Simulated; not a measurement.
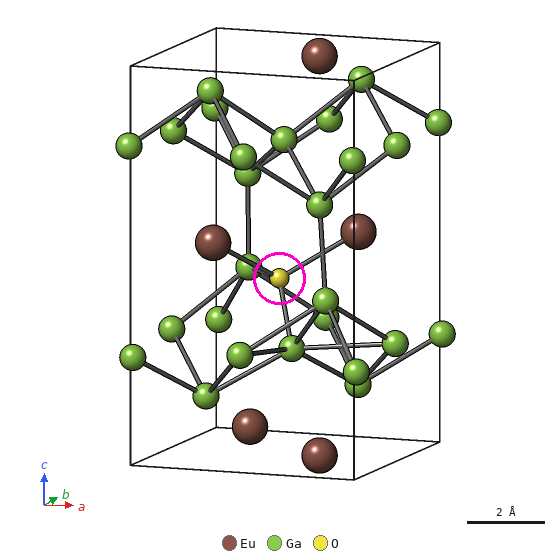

Ball-and-stick drawing of the structure, looking slightly off an axis. One supercell is framed, with atoms on its boundary repeated. The host is EuGa4, in a cell of 20 sites, and the cell is neutral. A ring marks the defect's site.

**Spot the defect.**

An interstitial oxygen atom. It is bonded to two Eu and two Ga in a distorted tetrahedral arrangement (about 2.4 Å to Eu, 1.9 Å to Ga).

The atoms were relaxed in the host's cell with DFT PBE, scalar-relativistic, plane waves, PAW.

Run time: the PBE relaxation behind this (21 atoms in its input) took 17 min of wall time on 8 threads of Arm Neoverse V2, with a peak memory of 4 GiB. The machine was shared, so the time is rough. The program was a development build.
